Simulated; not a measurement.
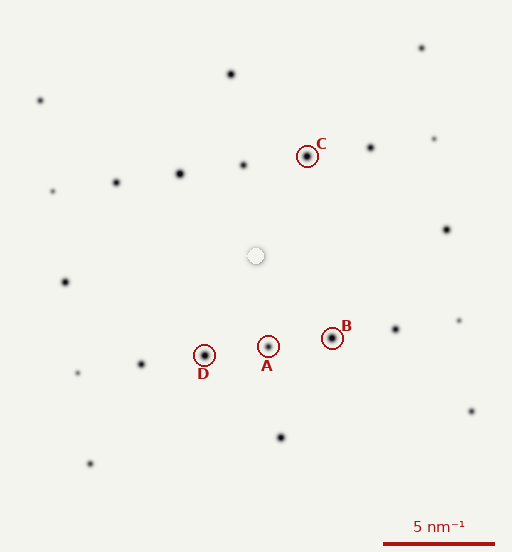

The pattern is a kinematic simulation for 200 kV electrons (no multiple scattering; isotropic B = 1 Å²). The zone axis points towards the electron source and the pattern is seen from the source side.

The sample is Ni, space group P6/mmm (No. 191), a = 3.991 Å, c = 2.419 Å (hexagonal axes). Structure: coordinates from a relaxation with DFT, PBE, plane waves (420 eV) with PAW, scalar-relativistic; the starting structure was generated, so it need not be a known form of this composition.

```
Ni
1.0
     3.99095    0.00000    0.00000
    -1.99548    3.45627    0.00000
     0.00000    0.00000    2.41852
Ni
3
Direct
  0.00000 0.00000 0.00000
  0.33333 0.66667 0.50000
  0.66667 0.33333 0.50000
```

Spot A is indexed 0 0 -1 and spot B 0 1 -1.

### Index the other marked spots.

C = −2A + B = 0 1 1 (d = 1.982 Å). D = 2A − B = 0 -1 -1 (d = 1.982 Å).

### Give [uvw].

The cross product of A and B is parallel to [100]; every spot obeys hu + kv + lw = 0.

Run time: the PBE relaxation behind this (3 atoms in its input) took 2.1 min of wall time on one thread of Intel Xeon Platinum 8259CL (Skylake/Cascade Lake). The host was shared, so the time is rough. The program was a development build.
